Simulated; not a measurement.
Input

```
crystal:
  lattice:
    - [0.0, 3.0970807495, 3.1415843891]
    - [3.0970807495, 0.0, 3.1415843891]
    - [3.0970807495, 3.0970807495, 0.0]
  atoms:
    - { symbol: Zr, position: [0.0, 0.0, 0.0] }
    - { symbol: S, position: [0.25, 0.25, 0.25] }
    - { symbol: S, position: [0.75, 0.75, 0.75] }
kpoints:
  mp_grid: { grid: [8, 8, 8] }
  band_path:
    path:
      - [0.0, 0.0, 0.0]
      - [0.5, 0.0, 0.5]
      - [0.625, 0.25, 0.625]
      - [0.375, 0.375, 0.75]
      - [0.5, 0.5, 0.5]
      - [0.5, 0.25, 0.75]
      - [0.525, 0.05, 0.525]
      - [-0.065592, 0.438802, 0.495605]
    npoints: 1
hamiltonian:
  xc: r2scan
scf:
  occupations: { method: fermi_dirac, width: 0.02 }
  n_extra_bands: 4
output:
  forces: true
  stress: true
  eigenvalues: true
  write_density: true
  write_potential: true
  elf: true
  volumetric_format: npy
```

Launched as:

```sh
dft run input.yaml --threads 4 --pin off --max-ram 4608MiB --backend cpu --events-out ev --progress --plain --runs-dir out
```

Below, planes, directions and counts refer to the conventional cell (a = 4.38 Å, b = 4.38 Å, c = 6.28 Å, α = 90.00°, β = 90.00°, γ = 90.00°).

Space group I4/mmm; started from the fluorite prototype, which need not be the ambient phase; changed on purpose from its base cell (epitaxial xy strain -1.0%).

Level of theory: DFT, r2SCAN, plane waves, PAW.

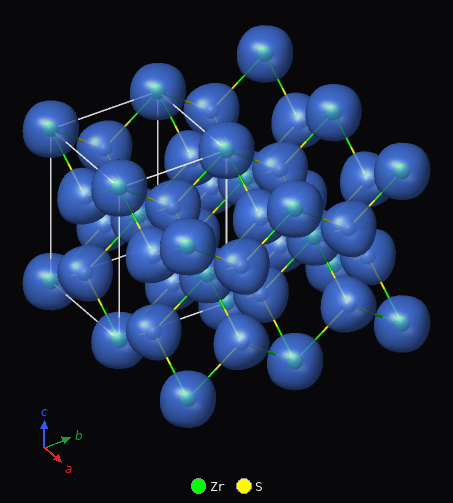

ZrS₂. Isosurface of the valence electron density at 0.6 e/Å³ (blue), seen at an oblique angle. Sticks mark near contacts.

Q: Which contacts does the surface bridge?

A: At this value the density breaks into separate islands; it holds about 60 % of the electrons treated as valence (semicore included). It bridges none of the near contacts. It is pinched off along the sampled Zr–S (2.70 Å) contacts. On the grid the lowest density along these lines, outside the cores, is 0.35 e/Å³ (Zr–S, 2.70 Å).

The r2SCAN single point behind this (3 atoms in its input) needed 9.6 s on 4 threads of Intel Xeon at 2.5 GHz (Skylake/Cascade Lake), with a peak memory of 0.6 GiB. The host was shared, and the program was a development build.
